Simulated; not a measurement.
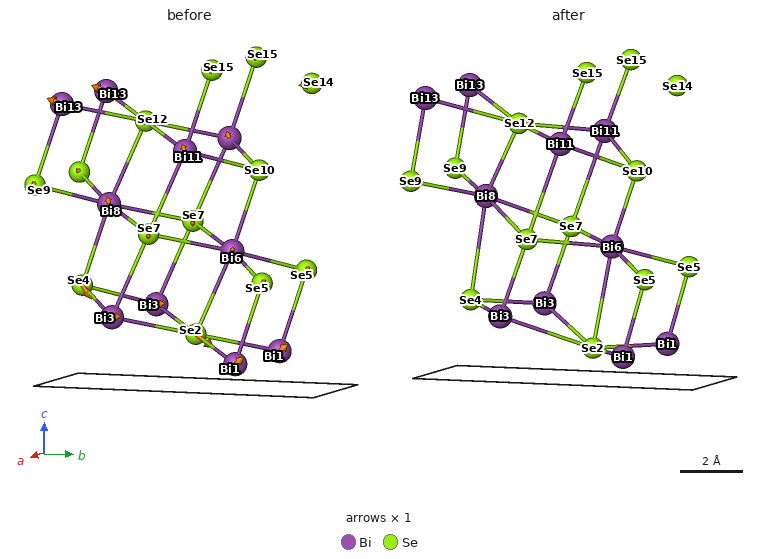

The structure of a slab of composition Bi2Se3 (cut from the R-3m phase) before (left) and after (right) a relaxation, at one scale. The orange arrows give the displacements, at their true length.

A ball-and-stick model of the cell of the calculation, outlined in the plane, without the vacuum (origin shifted), seen slightly off an axis.

The slab is the (0 1 2) face of Bi2Se3.

Method: DFT PBE+D3(BJ), scalar-relativistic, plane waves, PAW. Settings: plane-wave cutoff 420 eV; k-point mesh 8 × 4 × 1; occupations gaussian; smearing width 0.05 eV; no spin polarisation; dipole correction; atoms relaxed in a fixed cell; force threshold 0.02 eV/Å; at most 60 steps.

### Summarise the run.

The energy falls by 1.306 eV per cell of the calculation in 9 geometry steps. The largest force component goes from 1.5 to 0.018 eV/Å. The atom that moves furthest relative to the structure's centre is Se2 (0.77 Å at 56° to the normal (−c side)). By element the largest moves are Se 0.77 Å, Bi 0.57 Å. The lattice vectors keep their values. Near-neighbour distances that change, for instance: Se4–Bi8 2.863 → 3.479 Å, Bi8–Se12 3.069 → 2.694 Å, Se2–Bi6 3.069 → 3.435 Å, Se2–Bi3 3.069 → 3.427 Å. Bond angles that change, for instance: Bi6–Se7–Bi8 180.0° → 166.4°, Se2–Bi1–Se2 84.9° → 97.2°, Bi1–Se2–Bi1 84.9° → 97.2°.

Timing: a run of the PBE+D3(BJ) relaxation behind this (15 atoms in its input) took 7.3 min on 8 threads of Arm Neoverse V2, with a peak memory of 5.5 GiB. The command was `dft run input.yaml --threads 8 --pin off --max-ram 15360MiB --backend cpu --events-out ev --progress --plain --runs-dir out`. The host was shared with other jobs. The program was a development build.
